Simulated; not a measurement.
System: TaO$_{2}$.

Input

```
crystal:
  lattice:
    - [3.0081828751, 0.0, 0.0]
    - [-1.5040914376, 2.6051627891, 0.0]
    - [0.0, 0.0, 5.2777082235]
  atoms:
    - { symbol: Ta, position: [0.0, 0.0, 0.0] }
    - { symbol: O, position: [0.3333333333, 0.6666666667, 0.2120769836] }
    - { symbol: O, position: [0.6666666667, 0.3333333333, 0.7879230164] }
basis:
  ecutwfc: 500
kpoints:
  mp_grid: { grid: [18, 18, 8] }
hamiltonian:
  xc: r2scan
scf:
  occupations: { method: gaussian, width: 0.1 }
  lower_state_search: "off"
output:
  forces: true
  stress: true
  eigenvalues: true
  write_density: true
  write_potential: true
  elf: true
  volumetric_format: npy
```

Launched as:

```sh
dft run input.yaml --threads 1 --pin off --max-ram 2560MiB --backend cpu --events-out ev --progress --plain --runs-dir out
```

Below, planes, directions and counts refer to the conventional cell (a = 3.01 Å, b = 3.01 Å, c = 5.28 Å, α = 90.00°, β = 90.00°, γ = 120.00°).

Space group P-3m1; started from the cadmium iodide (1T) prototype, which need not be the ambient phase; computed without spin polarisation.

Computed with an electronic-structure code, DFT r2SCAN, scalar-relativistic, plane waves, PAW.

Question: Predict the valence pseudo-density and electron localisation function between the atoms.

Answer: Ta–O (2.07 Å): ρ is about 0.72 e/Å³ halfway; the ELF peaks at about 0.80 in the valence shell of O, 0.6 Å from its nucleus, and drops to about 0.15 between the two atoms (no shared electron pair shows on this line).

Question: Does the calculation give a band gap?

Answer: It has no gap at the Fermi level in this calculation; for some compounds with open d or f shells that is a failure of the functional, or of the magnetic order tried, and not a property.

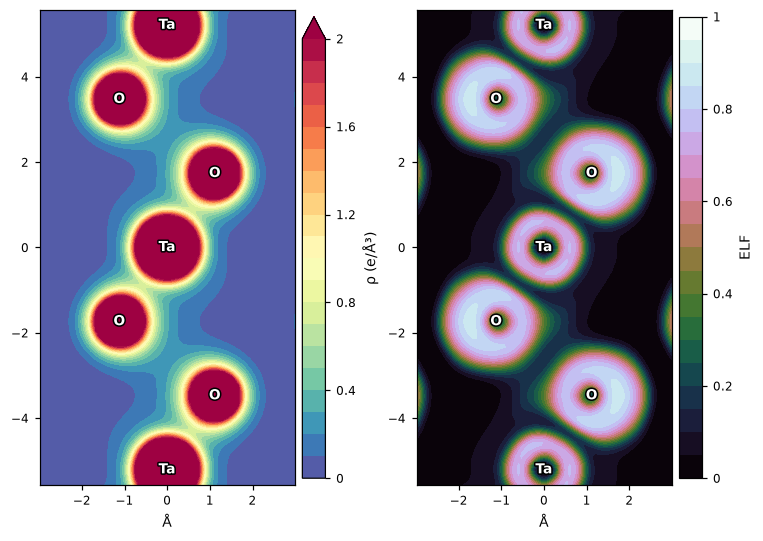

Computed valence pseudo-density and electron localisation function on the (110) plane of the conventional cell, in this order. 

Timing: the r2SCAN single point behind this (3 atoms in its input) took 24 s (wall time) on one thread of Intel Xeon Platinum 8488C (Sapphire Rapids), with a peak memory of 0.59 GiB. The host was shared with other jobs. The program was a development build.
